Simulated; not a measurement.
# B9PdN9 (slab): what the fields show

The calculation's input:

```
crystal:
  lattice:
    - [7.53, 0.0, 0.0]
    - [-3.765, 6.521171, 0.0]
    - [0.0, 0.0, 12.0]
  atoms:
    - { symbol: B, position: [0.0, 0.0, 0.0833333] }
    - { symbol: "N", position: [0.2222222, 0.1111111, 0.0833333] }
    - { symbol: B, position: [0.0, 0.3333333, 0.0833333] }
    - { symbol: "N", position: [0.2222222, 0.4444444, 0.0833333] }
    - { symbol: B, position: [0.0, 0.6666667, 0.0833333] }
    - { symbol: "N", position: [0.2222222, 0.7777778, 0.0833333] }
    - { symbol: B, position: [0.3333333, 0.0, 0.0833333] }
    - { symbol: "N", position: [0.5555556, 0.1111111, 0.0833333] }
    - { symbol: B, position: [0.3333333, 0.3333333, 0.0833333] }
    - { symbol: "N", position: [0.5555556, 0.4444444, 0.0833333] }
    - { symbol: B, position: [0.3333333, 0.6666667, 0.0833333] }
    - { symbol: "N", position: [0.5555556, 0.7777778, 0.0833333] }
    - { symbol: B, position: [0.6666667, 0.0, 0.0833333] }
    - { symbol: "N", position: [0.8888889, 0.1111111, 0.0833333] }
    - { symbol: B, position: [0.6666667, 0.3333333, 0.0833333] }
    - { symbol: "N", position: [0.8888889, 0.4444444, 0.0833333] }
    - { symbol: B, position: [0.6666667, 0.6666667, 0.0833333] }
    - { symbol: "N", position: [0.8888889, 0.7777778, 0.0833333] }
    - { symbol: Pd, position: [0.1835186, 0.3548944, 0.255] }
basis:
  ecutwfc: 420.0
kpoints:
  mp_grid: { grid: [2, 2, 1] }
hamiltonian:
  xc: lda
scf:
  occupations: { method: fermi_dirac, width: 0.05 }
  lower_state_search: "off"
relax:
  f_tol: 0.08
  max_steps: 25
  adjacent_minimum: "off"
output:
  write_density: true
  write_potential: true
  elf: true
  volumetric_format: npy
```

Run with:

```sh
dft run input.yaml --threads 1 --pin off --max-ram 3072MiB --backend cpu --events-out ev --progress --plain --runs-dir out
```

The fields are those of the relaxed geometry.

Computed with DFT LDA, scalar-relativistic, plane waves, PAW.

In a PAW calculation such maps are meaningful between the atoms, not at the nuclei.

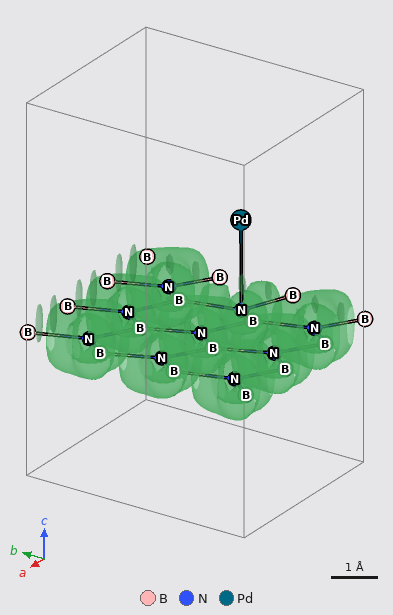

Figure 1. Isosurface of the electron localisation function at 0.75 (green), seen at an oblique angle. Core shells and regions of very low density are left out. Sticks mark near contacts.

Q: What do the ELF domains correspond to?

A: At this value the surface marks out nine regions on N in which the atom's valence shell and bonds are merged, counted in one cell of 19 atoms. Counts are for one cell; the picture repeats the cell along the surface. Along the contacts the grid gives the following. B–N (1.44 Å): the ELF peaks at about 0.95 between the atoms, as expected for a shared but strongly polarised pair. Pd–N (2.04 Å): the ELF peaks at about 0.70 in the valence shell of N, 0.6 Å from its nucleus, and drops to about 0.20 between the two atoms.

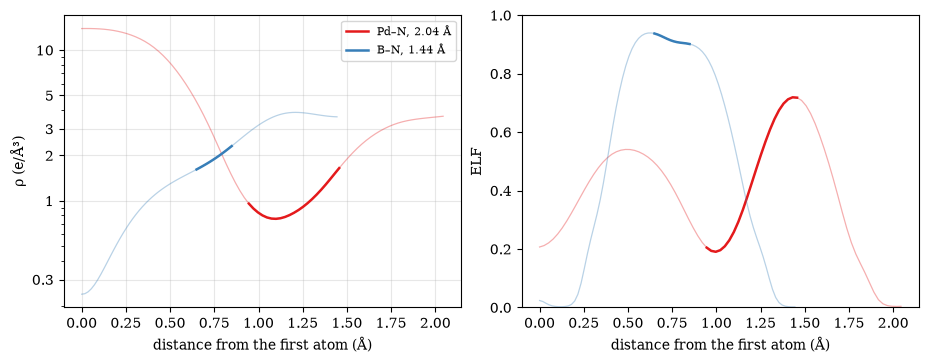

Figure 2. Valence pseudo-density and electron localisation function along straight lines between neighbouring atoms. Thin, pale parts lie inside the atomic spheres.

Q: What can be read from the curves?

A: Pd–N (2.04 Å): ρ at the midpoint is about 0.8 e/Å³; the ELF peaks at about 0.70 in the valence shell of N, 0.6 Å from its nucleus, and drops to about 0.20 between the two atoms.
B–N (1.44 Å): ρ is about 1.8 e/Å³ halfway; the ELF peaks at about 0.95 between the atoms (a polar covalent bond).

Time and hardware: the LDA relaxation behind this (19 atoms in its input) needed 24 s (wall time) on one thread of Intel Xeon 6975P-C (Granite Rapids), with a peak memory of 0.74 GiB. The host was shared, so the time is rough. The program was a development build.
